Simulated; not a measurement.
Run report: SnO, geometry relaxation (part 3 of 3)

SnO (6 atoms in the cell); DFT, PBEsol, plane waves, PAW, no spin polarisation; cutoff 420 eV, 6×6×4 k-mesh, Fermi–Dirac smearing of 0.03 eV. The structure was built on a prototype by a generator.

Geometry of the input (Å; fractional positions):
```
3.8252  0.0000  0.0000
-1.9126  3.3127  0.0000
0.0000  0.0000  8.4137
Sn 0.2415  0.0000  0.6667
Sn 0.7585  0.7585  0.0000
Sn 0.0000  0.2416  0.3333
O  0.5435  0.0000  0.1667
O  0.4565  0.4565  0.5000
O  0.0000  0.5435  0.8333
```

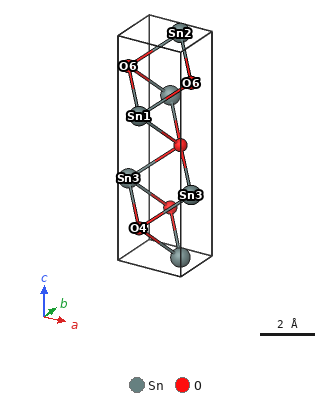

*The geometry at step 6 of the log (ball-and-stick view of the cell of the calculation, seen slightly off an axis; atoms are numbered from 1 in the order of the input).*

**What the program printed, continued**
```
SCF iter   1: F=—  HF=-19529.430462 eV  |F-HF|=—  |Δ(HF+E_count)|=         —  Δρ=4.81e-5  dr2=1.41e-6  ethr=3.29e-9  ⟨swp⟩=3.0  Hψ=4292  notcnv=0
preconditioner: auto → Resta (q_TF=auto, 2.523 Å⁻¹)  ε∞=3.8  [insulator: Δε(μ)=0.639 eV  Ē_g=17.467 eV  σ=0.030 eV  W_gap=1.00  n_scr=36 (ndim 8)  ℏωp=29.4 eV  f_vac=0.000  D(μ)=0.00/eV (n_scr^D=0)  ε∞_Penn≈3.8]
SCF iter   2: F=—  HF=-19529.430431 eV  |F-HF|=—  |Δ(HF+E_count)|=   3.18e-5  Δρ=2.58e-5  dr2=4.21e-7  ethr=2.35e-9  ⟨swp⟩=1.0  Hψ=864  notcnv=0
iter 3 did not close the SCF: its close was put off for the readings that it lacked (scf_convergence_deferred on its scf_iter line)
SCF iter   3: F=-19529.430430 eV  HF=-19529.430430 eV  |F-HF|=2.39e-9  |Δ(HF+E_count)|=   9.07e-8  Δρ=3.13e-6  dr2=9.86e-9  ethr=7.01e-10  ⟨swp⟩=2.5  Hψ=1388  notcnv=0
iter 4 did not close the SCF: its close was put off for the readings that it lacked (scf_convergence_deferred on its scf_iter line)
SCF iter   4: F=-19529.430430 eV  HF=-19529.430430 eV  |F-HF|=6.55e-11  |Δ(HF+E_count)|=  3.93e-10  Δρ=8.62e-7  dr2=6.24e-10  ethr=1.64e-11  ⟨swp⟩=2.6  Hψ=1621  notcnv=0
iter 5 did not close the SCF: its close was put off for the readings that it lacked (scf_convergence_deferred on its scf_iter line)
SCF iter   5: F=-19529.430430 eV  HF=-19529.430430 eV  |F-HF|=7.28e-12  |Δ(HF+E_count)|=  5.09e-11  Δρ=1.95e-7  dr2=3.60e-11  ethr=1.04e-12  ⟨swp⟩=2.0  Hψ=1571  notcnv=0
SCF iter   6: F=-19529.430430 eV  HF=-19529.430430 eV  |F-HF|=3.64e-12  |Δ(HF+E_count)|=  7.28e-12  Δρ=3.83e-8  dr2=1.21e-12  ethr=1.00e-12  ⟨swp⟩=1.0  Hψ=1826  notcnv=0
SCF 12 converged in 6 iterations: F = -19529.430430 eV  dr2 = 1.21e-12
relax step  12: F+E_penalty+E_count = -19529.43043049 eV  Δ(F+E_penalty+E_count) = -1.888e-4 eV  max|allowed force component| = 1.600e-5 eV/Å  Δτ_max = 0.0005 Å  P = +0.006 GPa  Ω = 95.881 Å³  energy of the carried Pulay correction = -2.175e-5 eV  (6 SCF iters, dr2 threshold 1.88e-8 eV, accepted)
iter 1 solved again at ethr=1.57e-7 eV; its pass at ethr=3.10e-3 eV (dr2=9.40e-5 eV) is discarded
SCF iter   1: F=—  HF=-19529.430670 eV  |F-HF|=—  |Δ(HF+E_count)|=         —  Δρ=4.19e-5  dr2=4.47e-8  ethr=1.57e-7  ⟨swp⟩=3.0  Hψ=5730  notcnv=0
eigensolver tolerance schedule: the retry pair's looser diagonalisation over-reported the residual by 2102.52 of it (diagonalisation noise at 0.12 of the residual, at the tolerance the schedule requests for it); recorded, not acted on — ethr = c·dr2/N_el stays at c = 1.0e-1
preconditioner: auto → Resta (q_TF=auto, 2.523 Å⁻¹)  ε∞=3.8  [insulator: Δε(μ)=0.639 eV  Ē_g=17.466 eV  σ=0.030 eV  W_gap=1.00  n_scr=36 (ndim 8)  ℏωp=29.4 eV  f_vac=0.000  D(μ)=0.00/eV (n_scr^D=0)  ε∞_Penn≈3.8]
SCF iter   2: F=—  HF=-19529.430638 eV  |F-HF|=—  |Δ(HF+E_count)|=   3.21e-5  Δρ=2.13e-5  dr2=1.32e-8  ethr=7.45e-11  ⟨swp⟩=3.3  Hψ=1802  notcnv=0
SCF iter   3: F=—  HF=-19529.430639 eV  |F-HF|=—  |Δ(HF+E_count)|=   1.07e-6  Δρ=2.50e-6  dr2=1.96e-9  ethr=2.20e-11  ⟨swp⟩=2.0  Hψ=1213  notcnv=0
SCF iter   4: F=—  HF=-19529.430639 eV  |F-HF|=—  |Δ(HF+E_count)|=   8.97e-9  Δρ=6.05e-7  dr2=2.84e-10  ethr=3.27e-12  ⟨swp⟩=2.0  Hψ=981  notcnv=0
iter 5 did not close the SCF: its close was put off for the readings that it lacked (scf_convergence_deferred on its scf_iter line)
SCF iter   5: F=-19529.430639 eV  HF=-19529.430639 eV  |F-HF|=2.18e-11  |Δ(HF+E_count)|=    0.00e0  Δρ=1.03e-7  dr2=8.47e-12  ethr=1.00e-12  ⟨swp⟩=1.8  Hψ=912  notcnv=0
SCF iter   6: F=-19529.430639 eV  HF=-19529.430639 eV  |F-HF|=7.28e-12  |Δ(HF+E_count)|=  7.28e-12  Δρ=4.14e-8  dr2=1.53e-12  ethr=1.00e-12  ⟨swp⟩=3.3  Hψ=2754  notcnv=0
SCF 13 converged in 6 iterations: F = -19529.430639 eV  dr2 = 1.53e-12
relax step  13: F+E_penalty+E_count = -19529.43063919 eV  Δ(F+E_penalty+E_count) = -2.087e-4 eV  max|allowed force component| = 1.497e-5 eV/Å  Δτ_max = 0.0000 Å  P = +0.007 GPa  Ω = 95.881 Å³  stress off target by 1.51e-2 GPa  SCF on the basis re-selected at this cell (its energy is not comparable with the rows above)  (6 SCF iters)
basis re-selected at this cell: Δ(F+E_penalty+E_count) = -2.087e-4 eV, ΔP = +0.000 GPa vs the last step (what re-selecting the basis moved, of the pressure what is left beyond the Pulay correction that the steps carried, after the strain that the cell walked since its last selection, with what the two solves' SCF thresholds leave and, on support functions, any second-order correction that the steps lacked; it is no measure of the basis error at this ecutwfc). This SCF's stress stands 1.51e-2 GPa from its target on what of the cell is left free (relax.cell.stress_tol is 5.00e-2 GPa) and its largest allowed force component is 1.50e-5 eV/Å (relax.f_tol is 1.00e-2 eV/Å): within both
SCF converged after 6 iterations
Free energy (F): -19529.430639 eV
Harris-Foulkes:  -19529.430639 eV  (|F-HF|=7.28e-12)
Internal energy: -19529.430637 eV  (E = F + TS)
E sigma→0 (E₀):  -19529.430638 eV
Entropy (-TS):   -0.000002 eV (-0.000 meV/atom)
Fermi energy:    11.302486 eV
--- Per-component energies (eV) ---
  E_band       = -191.061083
  E_kinetic    = 1076.204855
  E_local      = -3033.409798  (includes V_loc(G=0)·N_el)
  E_nonlocal   = 51.105907
  E_hartree    = 1718.979722
  E_xc         = -1360.155764
  E_vxc        = -574.857112  (∫ρ·V_xc dr)
  E_paw        = -12637.436223  (= ΣΔE_a)
  E_vpaw       = -1148.071312  (= ΣTr[D̂ρ^β])
  E_aug_tail   = 0.006908  (compensation charges beyond the density's cutoff)
  E_ewald      = -5345.686628
  E_core_change = 0.960383  (= ΣΔE_core)
  E_smearing   = -0.000002  (= −TS)
  E_closure    = 0.000000  (closes the sum)
  Σ components = -19529.430639   (vs F -19529.430639, Δ=0.00e0)
--- Forces (eV/Å), atoms counted from 1 ---
  atom   1  Sn    -0.00001497    -0.00000000    -0.00000000
  atom   2  Sn     0.00000749     0.00001297     0.00000000
  atom   3  Sn     0.00000749    -0.00001297    -0.00000000
  atom   4  O     -0.00001154    -0.00000000    -0.00000000
  atom   5  O      0.00000577     0.00000999     0.00000000
  atom   6  O      0.00000577    -0.00000999    -0.00000000
  max |Σ_I F_I| component: 7.91e-20 eV/Å
--- Stress (GPa, compression-positive) ---
        0.002653      -0.000000       0.000000
       -0.000000       0.002653       0.000000
        0.000000       0.000000       0.015074
  P = ⅓ Tr σ = 0.0068 GPa (0.068 kbar)
--- Relaxed structure (10 steps of the walk, 10 accepted, 3 SCFs on fresh bases) ---
  F+E_penalty+E_count = -19529.43063919 eV   max|allowed force component| = 1.497e-5 eV/Å   (the final SCF, on the basis selected at the relaxed cell)
  cell:  # Å, volume = 95.8808 Å³
    - [3.5614259536279578, 8.600564328946539e-34, -8.91788213485243e-18]
    - [-1.7807129768139789, 3.084285349539031, 5.973848290574102e-19]
    - [-1.96153818437548e-17, -9.807690921877412e-18, 8.728775801797187]
  atoms:
    - { symbol: Sn, position: [0.33337425987066793, -5.604450977078946e-18, 0.6666666666666666] }
    - { symbol: Sn, position: [0.6666257401293317, 0.6666257401293318, -2.882895662964836e-18] }
    - { symbol: Sn, position: [2.3658926851925043e-18, 0.33337425987066793, 0.3333333333333333] }
    - { symbol: O, position: [0.33334007879060723, -5.604450977078933e-18, 0.16666666666666666] }
    - { symbol: O, position: [0.6666599212093928, 0.6666599212093928, 0.5] }
    - { symbol: O, position: [5.9147317129812615e-18, 0.3333400787906073, 0.8333333333333335] }
```

**Trajectory as extended XYZ (Å, eV, eV/Å), 13 frames, from step=1 to step=13**
```
6
Lattice="3.8252 0.0000 0.0000 -1.9126 3.3127 0.0000 0.0000 0.0000 8.4137" Properties=species:S:1:pos:R:3:forces:R:3 step=1 energy=-19526.54552 pressure_GPa=7.80
Sn    0.9240    0.0000    5.6091    0.5466   0.0000   0.0000
Sn    1.4506    2.5125    0.0000   -0.2733  -0.4733   0.0000
Sn   -0.4620    0.8002    2.8046   -0.2733   0.4733   0.0000
O     2.0789    0.0000    1.4023   -2.2069   0.0000   0.0000
O     0.8731    1.5123    4.2068    1.1034   1.9112   0.0000
O    -1.0395    1.8004    7.0114    1.1034  -1.9112   0.0000
6
Lattice="3.6712 0.0000 0.0000 -1.8356 3.1794 0.0000 0.0000 0.0000 8.8233" Properties=species:S:1:pos:R:3:forces:R:3 step=2 energy=-19527.94724 pressure_GPa=3.67
Sn    1.0045    0.0000    5.8822    0.3830   0.0000   0.0000
Sn    1.3334    2.3094    0.0000   -0.1915  -0.3317   0.0000
Sn   -0.5023    0.8699    2.9411   -0.1915   0.3317   0.0000
O     1.8553    0.0000    1.4706   -1.4761   0.0000   0.0000
O     0.9079    1.5726    4.4117    0.7381   1.2784   0.0000
O    -0.9277    1.6068    7.3528    0.7381  -1.2784   0.0000
6
Lattice="3.5037 0.0000 0.0000 -1.7518 3.0343 0.0000 0.0000 0.0000 9.1290" Properties=species:S:1:pos:R:3:forces:R:3 step=3 energy=-19528.86111 pressure_GPa=2.43
Sn    1.0620    0.0000    6.0860    0.2004   0.0000   0.0000
Sn    1.2208    2.1146    0.0000   -0.1002  -0.1736   0.0000
Sn   -0.5310    0.9197    3.0430   -0.1002   0.1736   0.0000
O     1.5931    0.0000    1.5215   -0.8446   0.0000   0.0000
O     0.9553    1.6546    4.5645    0.4223   0.7314   0.0000
O    -0.7966    1.3797    7.6075    0.4223  -0.7314   0.0000
6
Lattice="3.4875 0.0000 0.0000 -1.7437 3.0202 0.0000 0.0000 0.0000 9.0659" Properties=species:S:1:pos:R:3:forces:R:3 step=4 energy=-19529.24068 pressure_GPa=1.48
Sn    1.1262    0.0000    6.0439    0.0799   0.0000   0.0000
Sn    1.1806    2.0449    0.0000   -0.0399  -0.0692   0.0000
Sn   -0.5631    0.9753    3.0220   -0.0399   0.0692   0.0000
O     1.4034    0.0000    1.5110   -0.4793   0.0000   0.0000
O     1.0420    1.8048    4.5329    0.2396   0.4151   0.0000
O    -0.7017    1.2154    7.5549    0.2396  -0.4151   0.0000
6
Lattice="3.5354 0.0000 0.0000 -1.7677 3.0618 0.0000 0.0000 0.0000 8.8611" Properties=species:S:1:pos:R:3:forces:R:3 step=5 energy=-19529.42158 pressure_GPa=0.25
Sn    1.1963    0.0000    5.9074    0.0151   0.0000   0.0000
Sn    1.1695    2.0257    0.0000   -0.0076  -0.0131   0.0000
Sn   -0.5982    1.0361    2.9537   -0.0076   0.0131   0.0000
O     1.2425    0.0000    1.4768   -0.1164   0.0000   0.0000
O     1.1465    1.9857    4.4305    0.0582   0.1008   0.0000
O    -0.6213    1.0760    7.3842    0.0582  -0.1008   0.0000
6
Lattice="3.5856 0.0000 0.0000 -1.7928 3.1053 0.0000 0.0000 0.0000 8.6409" Properties=species:S:1:pos:R:3:forces:R:3 step=6 energy=-19529.43876 pressure_GPa=-0.08
Sn    1.2053    0.0000    5.7606    0.0005   0.0000   0.0000
Sn    1.1902    2.0614    0.0000   -0.0003  -0.0005   0.0000
Sn   -0.6026    1.0438    2.8803   -0.0003   0.0005   0.0000
O     1.2007    0.0000    1.4401   -0.0082   0.0000   0.0000
O     1.1925    2.0654    4.3204    0.0041   0.0071   0.0000
O    -0.6004    1.0399    7.2007    0.0041  -0.0071   0.0000
6
Lattice="3.5779 0.0000 0.0000 -1.7889 3.0985 0.0000 0.0000 0.0000 8.6692" Properties=species:S:1:pos:R:3:forces:R:3 step=7 energy=-19529.43938 pressure_GPa=0.03
Sn    1.1985    0.0000    5.7794   -0.0004   0.0000   0.0000
Sn    1.1897    2.0606    0.0000    0.0002   0.0003   0.0000
Sn   -0.5992    1.0379    2.8897    0.0002  -0.0003   0.0000
O     1.1935    0.0000    1.4449   -0.0002   0.0000   0.0000
O     1.1922    2.0649    4.3346    0.0001   0.0002   0.0000
O    -0.5968    1.0336    7.2243    0.0001  -0.0002   0.0000
6
Lattice="3.5779 0.0000 0.0000 -1.7889 3.0985 0.0000 0.0000 0.0000 8.6692" Properties=species:S:1:pos:R:3:forces:R:3 step=8 energy=-19529.42949 pressure_GPa=-0.25
Sn    1.1985    0.0000    5.7794   -0.0005   0.0000   0.0000
Sn    1.1897    2.0606    0.0000    0.0002   0.0004   0.0000
Sn   -0.5992    1.0379    2.8897    0.0002  -0.0004   0.0000
O     1.1935    0.0000    1.4449   -0.0003   0.0000   0.0000
O     1.1922    2.0649    4.3346    0.0001   0.0003   0.0000
O    -0.5968    1.0336    7.2243    0.0001  -0.0003   0.0000
6
Lattice="3.5643 0.0000 0.0000 -1.7821 3.0868 0.0000 0.0000 0.0000 8.7141" Properties=species:S:1:pos:R:3:forces:R:3 step=9 energy=-19529.43092 pressure_GPa=0.02
Sn    1.1897    0.0000    5.8094   -0.0001   0.0000   0.0000
Sn    1.1873    2.0565    0.0000    0.0001   0.0001   0.0000
Sn   -0.5948    1.0303    2.9047    0.0001  -0.0001   0.0000
O     1.1885    0.0000    1.4524   -0.0003   0.0000   0.0000
O     1.1879    2.0575    4.3571    0.0002   0.0003   0.0000
O    -0.5942    1.0292    7.2618    0.0002  -0.0003   0.0000
6
Lattice="3.5643 0.0000 0.0000 -1.7821 3.0868 0.0000 0.0000 0.0000 8.7141" Properties=species:S:1:pos:R:3:forces:R:3 step=10 energy=-19529.43041 pressure_GPa=0.01
Sn    1.1897    0.0000    5.8094   -0.0001   0.0000   0.0000
Sn    1.1873    2.0565    0.0000    0.0001   0.0001   0.0000
Sn   -0.5948    1.0303    2.9047    0.0001  -0.0001   0.0000
O     1.1885    0.0000    1.4524   -0.0003   0.0000   0.0000
O     1.1879    2.0575    4.3571    0.0002   0.0003   0.0000
O    -0.5942    1.0292    7.2618    0.0002  -0.0003   0.0000
6
Lattice="3.5614 0.0000 0.0000 -1.7807 3.0843 0.0000 0.0000 0.0000 8.7351" Properties=species:S:1:pos:R:3:forces:R:3 step=11 energy=-19529.43024 pressure_GPa=-0.07
Sn    1.1868    0.0000    5.8234    0.0001   0.0000   0.0000
Sn    1.1873    2.0565    0.0000   -0.0001  -0.0001   0.0000
Sn   -0.5934    1.0278    2.9117   -0.0001   0.0001   0.0000
O     1.1874    0.0000    1.4558   -0.0007   0.0000   0.0000
O     1.1870    2.0559    4.3675    0.0003   0.0006   0.0000
O    -0.5937    1.0284    7.2792    0.0003  -0.0006   0.0000
6
Lattice="3.5614 0.0000 0.0000 -1.7807 3.0843 0.0000 0.0000 0.0000 8.7288" Properties=species:S:1:pos:R:3:forces:R:3 step=12 energy=-19529.43043 pressure_GPa=0.01
Sn    1.1873    0.0000    5.8192    0.0000   0.0000   0.0000
Sn    1.1871    2.0561    0.0000    0.0000   0.0000   0.0000
Sn   -0.5936    1.0282    2.9096    0.0000   0.0000   0.0000
O     1.1872    0.0000    1.4548    0.0000   0.0000   0.0000
O     1.1871    2.0562    4.3644    0.0000   0.0000   0.0000
O    -0.5936    1.0281    7.2740    0.0000   0.0000   0.0000
6
Lattice="3.5614 0.0000 0.0000 -1.7807 3.0843 0.0000 0.0000 0.0000 8.7288" Properties=species:S:1:pos:R:3:forces:R:3 step=13 energy=-19529.43064 pressure_GPa=0.01
Sn    1.1873    0.0000    5.8192    0.0000   0.0000   0.0000
Sn    1.1871    2.0561    0.0000    0.0000   0.0000   0.0000
Sn   -0.5936    1.0282    2.9096    0.0000   0.0000   0.0000
O     1.1872    0.0000    1.4548    0.0000   0.0000   0.0000
O     1.1871    2.0562    4.3644    0.0000   0.0000   0.0000
O    -0.5936    1.0281    7.2740    0.0000   0.0000   0.0000
```

**Summary**

| quantity | value |
| --- | --- |
| outcome | converged |
| space group (tolerance 0.01 Å) | P3₂21 (154) → Fm-3m (225) |
| electrons treated | 60 |
| free energy | −19529.4306 eV |
| Fermi energy | 11.302 eV |
| pressure | 0.01 GPa |
| final volume | 95.88 Å³ |
| largest force (length of the vector) at the end | under 0.001 eV/Å |
| final cell | a = 3.561 Å, b = 3.561 Å, c = 8.729 Å, α = 90.00°, β = 90.00°, γ = 120.00° |
| hardware | 2 threads of Intel Xeon @ 2.50GHz (Skylake/Cascade Lake), 189 GiB of memory available, shared host |
| wall time | 1.7 min (CPU time 2.5 min) |
| peak memory | 0.41 GiB |
